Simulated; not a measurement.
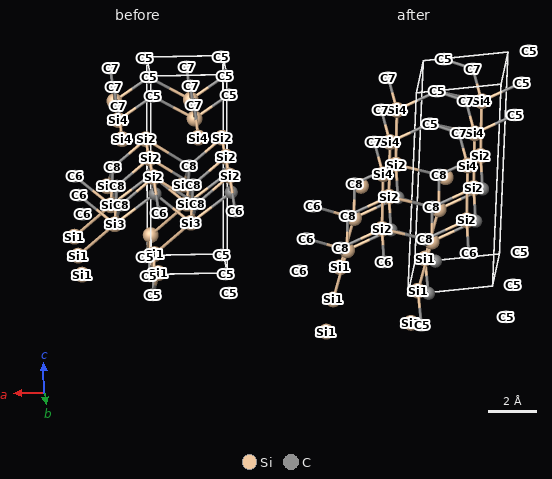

The structure of a crystal of SiC (built on the litharge type) (coarse preliminary run) before (left) and after (right) a relaxation, at one scale.

Style: ball-and-stick. Shown: the cell of the calculation, repeated 2 × 3 × 1 with one cell outlined, from a free direction.

Method: DFT r2SCAN, scalar-relativistic, plane waves, PAW.

Input file:
```yaml
crystal:
  lattice:
    - [3.2526351663, 0.0702110808, 0.0054746719]
    - [0.0702110808, 3.1154225391, -0.0706138365]
    - [0.0152646097, -0.1968871688, 8.6262380726]
  atoms:
    - { symbol: Si, position: [0.9822852622, 0.5734757514, 0.1571308067] }
    - { symbol: Si, position: [1.0377032161, 0.5156215882, 0.6352486086] }
    - { symbol: Si, position: [0.5243265806, 0.024648605, 0.3548669431] }
    - { symbol: Si, position: [0.4731441211, -0.0206668841, 0.8752490018] }
    - { symbol: C, position: [0.0247233982, 0.036649152, -0.0027469034] }
    - { symbol: C, position: [-0.0072370356, -0.0359785049, 0.4986550123] }
    - { symbol: C, position: [0.4984966976, 0.4643833671, -0.0088021696] }
    - { symbol: C, position: [0.4665577598, 0.4418669253, 0.4903987005] }
basis:
  ecutwfc: 500
kpoints:
  mp_grid: { grid: [8, 8, 4] }
hamiltonian:
  xc: r2scan
scf:
  occupations: { method: gaussian, width: 0.1 }
output:
  forces: true
  stress: true
  eigenvalues: true
relax:
  adjacent_minimum: "off"
  f_tol: 0.015
  max_steps: 120
  cell: { stress_tol: 0.15 }
```

Launched with:
```bash
dft run input.yaml --threads 1 --pin off --max-ram 3072MiB --backend cpu --events-out ev --progress --plain --runs-dir out
```

**Summarise the run.**

The run was cut off at its time limit before the relaxation converged, so the last structure is only a point on the way. Over 8 geometry steps the energy falls by 6.612 eV per cell of the calculation. The largest force component goes from 3.2 to 2.2 eV/Å. Pressure: 10.19 GPa at the start and −3.61 GPa at the end. The largest move relative to the cell is that of Si4, 1.24 Å roughly along [−1 −1 0]. Largest moves by element: Si 1.24 Å, C 1.04 Å. The volume changes by +8.5 %, with a 3.253 → 3.695 Å (+13.6 %), b 3.117 → 3.380 Å (+8.4 %), c 8.628 → 8.591 Å (−0.4 %), α 92.6° → 111.7°, β 89.8° → 97.6°, γ 87.5° → 71.8°. Among the contacts that change: Si2–Si4 3.037 → 4.531 Å, Si2–Si4 (another image) 3.035 → 4.455 Å, Si1–Si3 2.994 → 4.337 Å, Si1–Si3 (another image) 2.921 → 4.157 Å. New near contacts form, among them: C5–C7 (2.13 → 1.53 Å), Si2–Si4 (2.88 → 2.40 Å). Among the angles between lasting bonds that change: Si2–C8–Si3 125.3° → 85.3°, Si2–C6–Si3 121.8° → 85.1°, Si1–Si3–C8 149.7° → 113.6°. The space group stays P1 (No. 1). The run took 9.4 min on 1 thread of Arm Neoverse V2, with other jobs on the host, peak memory 0.64 GiB.
